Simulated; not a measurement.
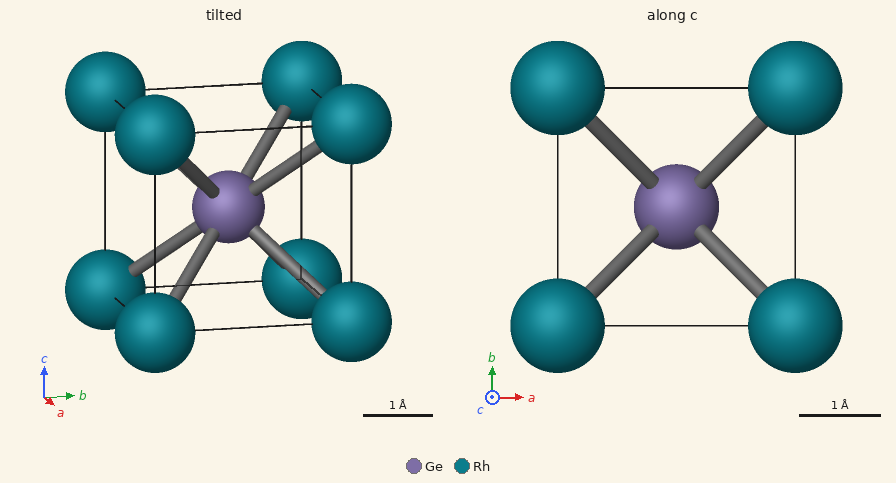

View slightly off an axis and along the c axis, drawn as a ball-and-stick model. One conventional unit cell is framed, with atoms on its boundary repeated. Cell: a = 2.97 Å, b = 2.97 Å, c = 2.97 Å, α = 90.00°, β = 90.00°, γ = 90.00°.

Note that this is a generated cell, made by putting these elements into a known structure type (the compound may or may not exist in this form), and that it hasn't been relaxed. A calculation with the program used it as input.

**Characterise what is shown.**

The stoichiometry is GeRh. Space group: Pm-3m (No. 221). Lattice: primitive cubic. It adopts the structure known as caesium chloride (CsCl, B2) type. The cell comprises 1 formula unit: 1 Ge, 1 Rh. Ge is linked to eight Rh in a cubic arrangement at about 2.6 Å. The Rh atoms are each bonded to eight Ge in a cubic arrangement at about 2.6 Å. Not all metal-metal contacts are counted. The bonds build a three-dimensional framework.

Calculation details: unnamed code, DFT, PAW plane waves, r2SCAN, spin-orbit; cutoff 500 eV, k-points on an 11×11×11 grid, Fermi-Dirac smearing of 0.1 eV, no moments seeded, so the run stays non-magnetic, spinor wavefunctions.

**Predict the gap.**

A metal: bands cross the Fermi level.

**Give the Bader charge of each element.**

Ge +0.45 e; Rh -0.45 e.

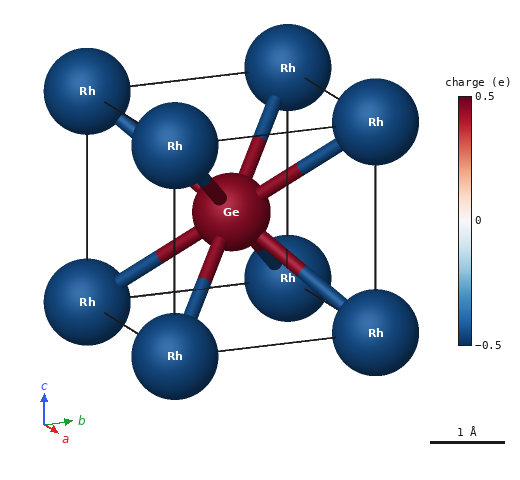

The atoms coloured by those charges. The run's cell of 2 atoms is drawn.

**Is this the optimised geometry for these settings?**

No. All forces vanish to within 0.01 eV/Å. The pressure is 20.1 GPa, so the cell would expand.

Timing: the run behind this (2 atoms in its input) took 19 s (wall time) on 2 threads (processor not recorded). The program was a development build.
